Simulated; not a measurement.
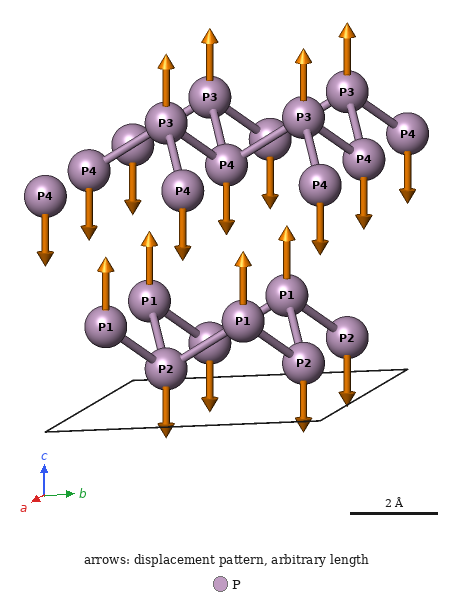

Phonons of a free-standing layer of P (a generated structure), at the zone centre. The optical levels lie at 22 (×2), 42, 429 (×4), 538, 539 cm⁻¹. One mode is drawn. Displacements are drawn as orange arrows; their common scale and sign are arbitrary. The picture is a ball-and-stick view of the 2 × 2 repeat of the cell, outlined in the plane, without the vacuum, seen slightly off an axis.

Level of theory: DFT PBE+D3(BJ), scalar-relativistic, plane waves, PAW. Set-up: plane-wave cutoff 420 eV; k-point mesh 9 × 9 × 1; occupations fixed; no spin polarisation.

Frequencies are those without the non-analytic (LO–TO) term.

### To which level does it belong?

The level at 539 cm⁻¹. This is the A₁g mode, the highest optical level, Raman-active by symmetry. All motion is along c of the drawn cell; atoms of one kind move against one another, with no net shift of any sublattice.

The PBE+D3(BJ) phonon run behind this took 8.7 min on one thread of Arm Neoverse V1, with a peak memory of 0.95 GiB. The host was shared, so the time is rough. The program was a development build.
